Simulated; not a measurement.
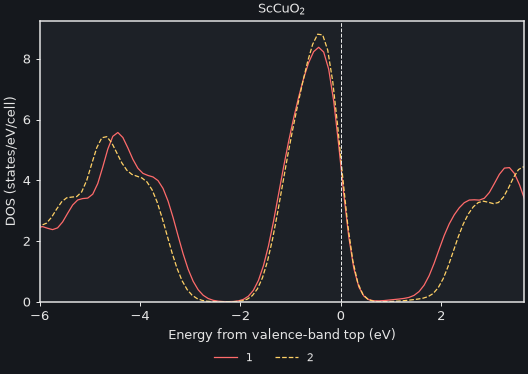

Total densities of states of ScCuO2, space group R-3m (No. 166), 4 atoms in the primitive cell, relaxed with r2SCAN, then under +5 % uniaxial z strain (a = 3.177 Å, c = 15.513 Å (hexagonal axes)), by two methods on the same cell. The DOS curves are built from the levels of the k mesh with Gaussians 0.55 eV wide, which also blur the band edges; ripples of that width can come from the mesh. Each is counted from its own valence-band top.

Q: Which curve is which? The methods: r2SCAN, PBE.

A: 1 is PBE; 2 is r2SCAN. PBE gives a gap of 0.66 eV and r2SCAN gives a gap of 1.08 eV.

Settings. PBE: built-in PAW set, no spin polarisation, no spin-orbit coupling, 10×10×10 k mesh, 420 eV cutoff, Fermi-Dirac smearing of 0.02 eV. r2SCAN: built-in PAW set, no spin polarisation, no spin-orbit coupling, 10×10×10 k mesh, 500 eV cutoff, fixed occupations.

Gaps are the smallest over all k points computed. The cell is at −5 GPa in r2SCAN and −1 GPa in PBE. LDA, GGA and most meta-GGA functionals understate gaps. The cell was built by a generator and needn't be a form met in nature. r2SCAN: the PAW data sets were made with another functional.

Wall time of the runs with 4 atoms in the input: r2SCAN single point, 5.3 s on 4 threads of Arm Neoverse V1; PBE single point, 8.5 s on 2 threads of Arm Neoverse N1. The times give a sense of scale, and aren't a controlled comparison. The hosts were shared, so the times are rough. The program was a development build.
